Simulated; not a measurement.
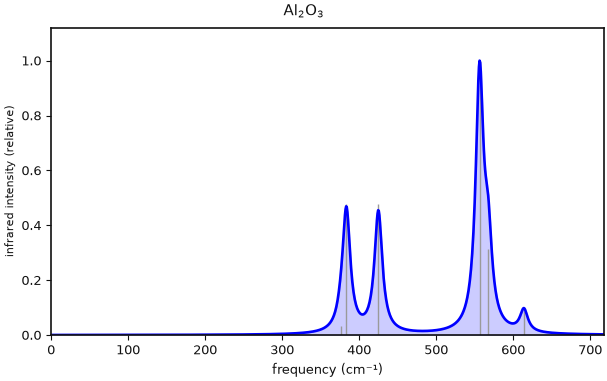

The figure shows the infrared spectrum of the zone-centre phonons for Al₂O₃, space group R-3c (No. 167) (cell built by us, not taken from a database). Lines are broadened by Lorentzians of 12 cm⁻¹ full width; the spectrum is scaled to its strongest line. These are zero-field (TO) frequencies; inactive modes don't show.

The given structure:
```
CELL_PARAMETERS angstrom
2.38694 1.37810 4.33828
-2.38694 1.37810 4.33828
0.00000 -2.75620 4.33828
ATOMIC_POSITIONS crystal
Al 0.85208 0.85208 0.85208
Al 0.35208 0.35208 0.35208
Al 0.14792 0.14792 0.14792
Al 0.64792 0.64792 0.64792
O 0.44414 0.05586 0.75000
O 0.05586 0.75000 0.44414
O 0.55586 0.94414 0.25000
O 0.25000 0.55586 0.94414
O 0.94414 0.25000 0.55586
O 0.75000 0.44414 0.05586
```

Method: perturbation theory at the zone centre of a relaxed insulator, optical modes (intensities summed over a level), dielectric tensors and Born charges, a negative frequency is imaginary, spin-unpolarised plane waves. Level: PBEsol.

| setting | value |
| --- | --- |
| periodic directions | 3 |
| potentials | PAW |
| wave cutoff | 420 eV |
| k mesh | 6×6×6 |

> Which are the strongest infrared lines?

The strongest infrared line is at 556.4 cm⁻¹, followed by 383.4 (48 % of it), 425.0 (48 % of it) and 567.4 (31 % of it).

The PBEsol phonon run behind this needed 96 s of wall time on 4 threads of Arm Neoverse V1, with a peak memory of 1.5 GiB. Command: `dft run input.yaml --threads 4 --pin off --max-ram 7372MiB --backend cpu --events-out ev --progress --plain --runs-dir out`. The host was shared with other jobs. The program was a development build.
